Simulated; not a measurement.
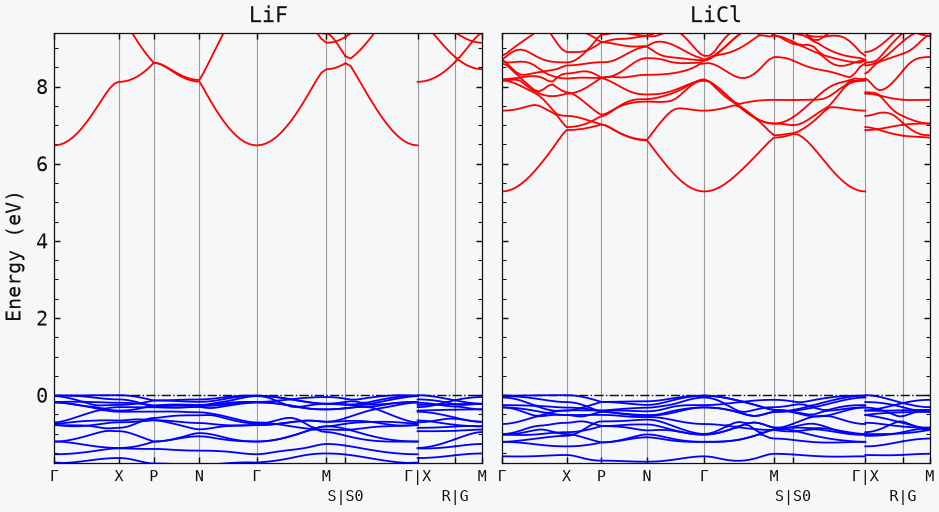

Band structures of two compounds with space group I-42m and 10 atoms in the cell that differ in one element, each in its own cell. Zero is the valence-band top, or the Fermi level for a metal. Level of theory: DFT LDA, scalar-relativistic, plane waves, PAW, no spin polarisation.

**What does putting Cl in place of F do to the gap?**

Gaps along the path: LiF 6.47 eV, at 13.8 Å³ per atom; LiCl 5.28 eV, at 27.6 Å³ per atom. Going from F to the heavier Cl narrows the gap by 1.19 eV.

LiF and LiCl: the structure is an invented one, so it need not be a known or stable phase.

Of two timed runs behind this (LDA single point), the shorter needed 68 s of wall time and the longer 5.4 min, on 1 to 4 threads of Arm Neoverse N1 or Intel Xeon Platinum 8259CL (Skylake/Cascade Lake). Shared hosts; development build.
